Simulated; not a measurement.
System: antifluorite-type Na2S, space group Fm-3m, 3 atoms in the primitive cell, relaxed with r2SCAN; unstrained, cubic a = 6.511 Å. The cell is sheared in the xy plane (engineering strain), and the atoms are relaxed again with r2SCAN. Points keep the names of the unstrained cell; those that the strain makes unlike carry their directions on the cubic axes x, y, z. r2SCAN, built-in PAW set, no spin polarisation, no spin-orbit coupling, 8×8×8 k mesh, 500 eV cutoff, fixed occupations.

At 0 % the lowest conduction levels at the points plotted lie 3.09 eV (Γ), 4.20 eV (X [001]), 4.20 eV (X [100]/[010]), 5.54 eV (L [1−1−1]/[1−11]) and 5.54 eV (L [11−1]/[111]) above the valence top at Γ.

How does each level move from −4.59 % to +3.77 %?

Γ goes from 3.01 through a maximum of 3.09 eV near 0 % to 3.03 eV, X [001] goes from 4.12 through a maximum of 4.20 eV near 0 % to 4.14 eV, X [100]/[010] goes from 4.13 through a maximum of 4.20 eV near 0 % to 4.15 eV, L [1−1−1]/[1−11] goes from 5.50 through a maximum of 5.54 eV near 0 % to 5.45 eV and L [11−1]/[111] goes from 5.43 through a maximum of 5.54 eV near 0 % to 5.50 eV. Unstrained, the L points are equivalent. At −4.59 % the lowest conduction level is 5.43 eV at L [11−1]/[111] and 5.50 eV at L [1−1−1]/[1−11] above the valence top, a splitting of 0.07 eV, or 14 meV for each 1 % of strain on average. The lowest is the one at Γ, over the whole range, so among these points the gap stays direct.

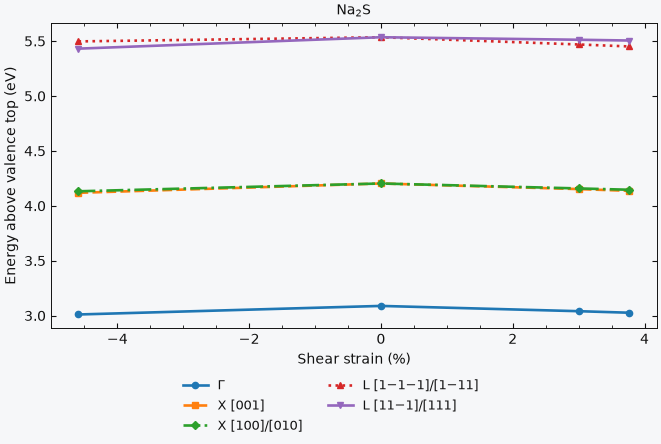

Lowest conduction level at each named k point, counted from the valence-band top at Γ.

```
 strain  Γ (eV)  X [001] (eV)  X [100]/[010] (eV)  L [1−1−1]/[1−11] (eV)  L [11−1]/[111] (eV)
−4.59 %    3.01          4.12                4.13                   5.50                 5.43
    0 %    3.09          4.20                4.20                   5.54                 5.54
   +3 %    3.04          4.15                4.16                   5.47                 5.51
+3.77 %    3.03          4.14                4.15                   5.45                 5.50
```

The strain splits the threefold valence top at Γ, and levels count from its highest part. The PAW data sets were made with another functional. LDA, GGA and most meta-GGA functionals understate gaps. The cell was built by a generator and needn't be a form met in nature.

Timing: 4 timed runs behind this (r2SCAN single point; inputs of 3 atoms) needed 1.8 to 11 s of wall time each, on 2 to 4 threads of Arm Neoverse V1 (where recorded). Some hosts were shared, so the times are rough. The program was a development build.
